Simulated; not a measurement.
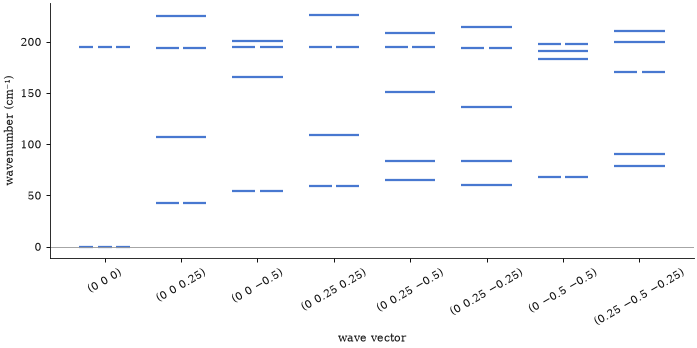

Plotted: phonon frequencies at several wave vectors (in fractions of the reciprocal vectors of the given cell) for ZnSe, space group F-43m (No. 216) (cell built by us, not taken from a database). Imaginary frequencies are drawn as negative.

Starting cell:
```yaml
crystal:
  lattice:
    - [0.00000, 2.86636, 2.86636]
    - [2.86636, 0.00000, 2.86636]
    - [2.86636, 2.86636, 0.00000]
  atoms:
    - { symbol: Zn, position: [0.00000, 0.00000, 0.00000] }
    - { symbol: Se, position: [0.75000, 0.75000, 0.75000] }
```

Computed with an electronic-structure code: harmonic phonon frequencies at the irreducible points of a q mesh with atoms at rest in the given cell, q in fractions of the reciprocal cell vectors, no long-range term at q = 0, imaginary frequencies are negative, the first points where there are many; plane waves with PAW datasets. Level: PBE, no spin polarisation.

wave cutoff 420 eV; k mesh 8×8×8; occupations fixed; pressure 0 GPa; phonon method linear response; q mesh 4×4×4.

Question: Are there unstable modes?

Answer: No frequency is imaginary, so the structure is stable to these displacements at the wave vectors computed.

Question: Where does the highest mode lie?

Answer: The highest mode among the wave vectors computed lies at 226.3 cm⁻¹, at (0 0.25 0.25) (at the zone centre itself the field of polar modes is left out).

Keep in mind: response not fully shown to be converged on the k mesh.

The PBE phonon run behind this took 8.7 min on one thread of Arm Neoverse V1, with a peak memory of 1.3 GiB. Launch command: `dft run input.yaml --threads 1 --pin off --max-ram 2560MiB --backend cpu --events-out ev --progress --plain --runs-dir out`. The host was shared, so the time is rough. The program was a development build.
